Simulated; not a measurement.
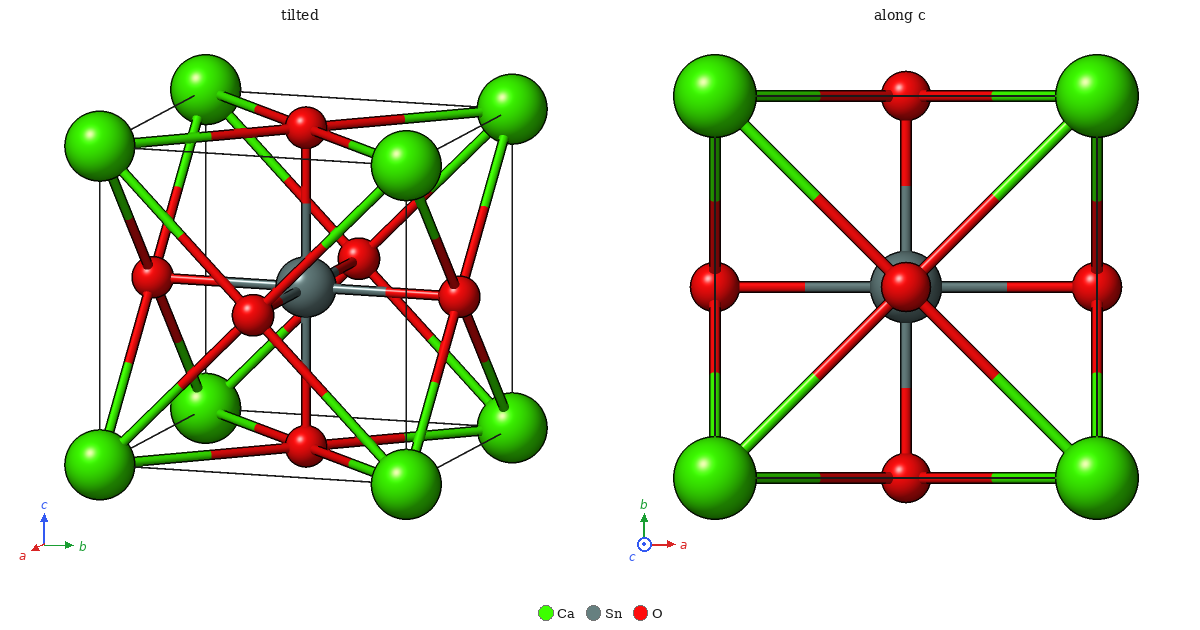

Drawn in the ball-and-stick manner and seen slightly off an axis and along the c axis. The conventional unit cell is drawn as a box.

CaSnO₃, cubic perovskite, space group Pm-3m (No. 221), a = 4.017 Å, b = 4.017 Å, c = 4.017 Å, α = 90.00°, β = 90.00°, γ = 90.00°. The structure was taken from a structure type filled with these elements by a generator (whether the compound takes this form wasn't checked). Earlier steps of the study may have refined or changed the cell and positions. It went into a calculation with the program.

This one geometry was computed with an electronic-structure code (DFT, plane waves, PAW) at six levels of theory: PBE0, PBE, r2SCAN, HSE06, PBE with spin-orbit coupling and dielectric-dependent PBE0 (fraction 1/eps_inf of PBE). It was relaxed beforehand with r2SCAN.

Which level gives the highest pressure at this volume, and what does that say about its equilibrium volume?

Highest: PBE (5.5 GPa) and PBE with spin-orbit coupling (5.4 GPa), which points to the largest equilibrium volume. Lowest, with the smallest volume: PBE0 (-0.6 GPa), HSE06 (-0.5 GPa) and dielectric-dependent PBE0 (fraction 1/eps_inf of PBE) (-0.3 GPa). Levels within 0.5 GPa of each other can't be told apart.

How does the band gap change with the level of theory?

PBE with spin-orbit coupling: a gap of 1.85 eV, indirect; PBE: a gap of 1.85 eV, indirect; r2SCAN: a gap of 2.60 eV, indirect; HSE06: a gap of 3.54 eV, indirect; dielectric-dependent PBE0 (fraction 1/eps_inf of PBE): a gap of 4.17 eV, indirect; PBE0: a gap of 4.27 eV, indirect.

Collect the results in a table.

| level | cutoff (eV) | k-mesh of the run's cell | gap (eV) | pressure (GPa) |
| --- | --- | --- | --- | --- |
| PBE0 | 420 | 4×4×4 | 4.27 | -0.6 |
| PBE | 420 | 6×6×6 | 1.85 | 5.5 |
| r2SCAN | 500 | 6×6×6 | 2.60 | 0.0 |
| HSE06 | 420 | 4×4×4 | 3.54 | -0.5 |
| PBE with spin-orbit coupling | 420 | 6×6×6 | 1.85 | 5.4 |
| dielectric-dependent PBE0 (fraction 1/eps_inf of PBE) | 420 | 4×4×4 | 4.17 | -0.3 |

Gaps are taken on the k-mesh, the band path or extra points of each run.

Run times: 6 timed runs behind this (inputs of 5 atoms) took 1.6 to 47 s of wall time each (median 25 s), on 2 threads of AMD EPYC 7R13 (Zen 3), plus one NVIDIA H100 GPU for 4 of the runs. Among them: PBE band structure, 1.6 s on 2 threads; r2SCAN single point, 2.3 s on 2 threads; PBE0 single point, 36 s on one NVIDIA H100 GPU, with 2 threads; HSE06 single point, 45 s on one NVIDIA H100 GPU, with 2 threads. The times give a sense of scale, and aren't a controlled comparison. The hosts were shared, so the times are rough. The program was a development build.
